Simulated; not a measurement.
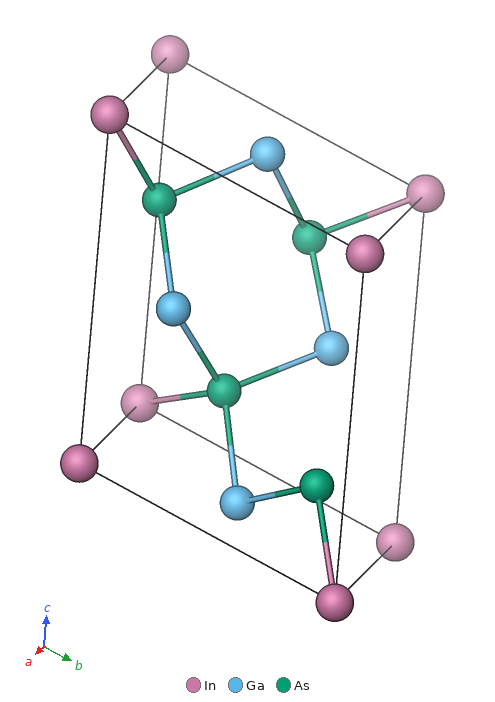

The figure gives a ball-and-stick picture of the atoms, viewed slightly off an axis. One cell (the run's own, in a reduced setting) is framed, with atoms on its boundary repeated.

```xyz
8
Lattice="5.8584 0.0000 0.0000 0.0000 5.8584 0.0000 -2.9292 -2.9292 5.8477" Properties=species:S:1:pos:R:3 pbc="T T T"
In    0.0000    0.0000    0.0000
Ga    0.0000    2.9292    2.9239
Ga    2.9292    2.9292    0.0000
Ga    2.9292    0.0000    2.9239
As    1.5363    1.5363    1.5173
As    1.3929   -1.3929    4.3304
As    4.3221    4.3221    1.5173
As   -1.3929    1.3929    4.3304
```

All computed values are from DFT PBE, scalar-relativistic, plane waves, PAW. Settings: a 420 eV plane-wave basis, k-points about 0.15 Å⁻¹ apart, Gaussian smearing of 0.1 eV, no spin polarisation.

**What net charge does each kind of atom have (Bader)?**

In +0.72 e; Ga +0.67 e; As -0.69 e.

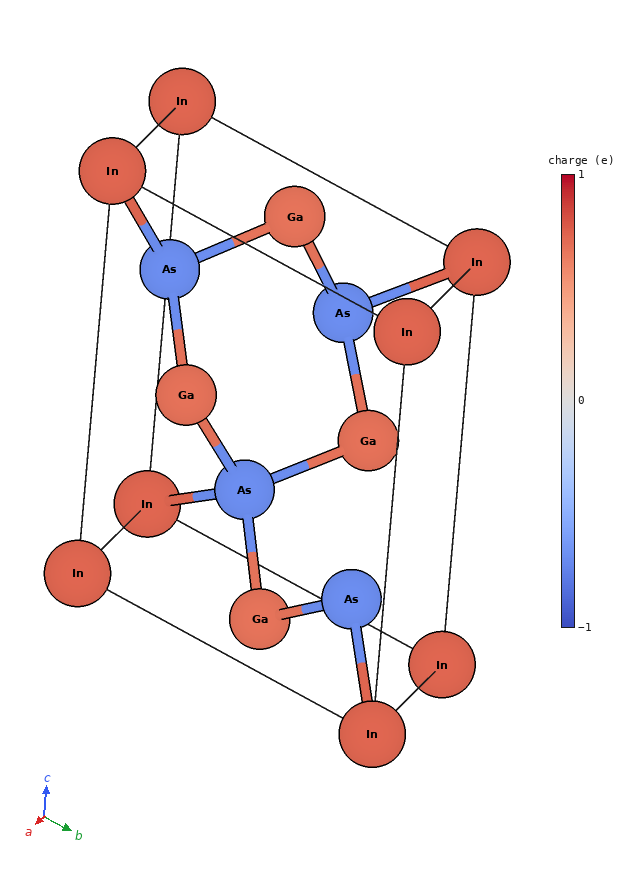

The atoms coloured by those charges.

Its origin is a structure type filled with these elements by a generator (whether the compound takes this form wasn't checked). Earlier steps of the study, as a rule a relaxation of our own, may have changed the cell and positions, so they can lie some per cent off the listed ones. It went into a calculation with the program.

Timing: the PBE single point behind this (8 atoms in its input) needed 89 s (wall time) on 4 threads of Intel Xeon 6975P-C (Granite Rapids), with a peak memory of 2.1 GiB. Command: `dft run input.yaml --threads 4 --pin off --max-ram 8192MiB --backend cpu --events-out ev --progress --plain --runs-dir out`. The host was shared, and the program was a development build.
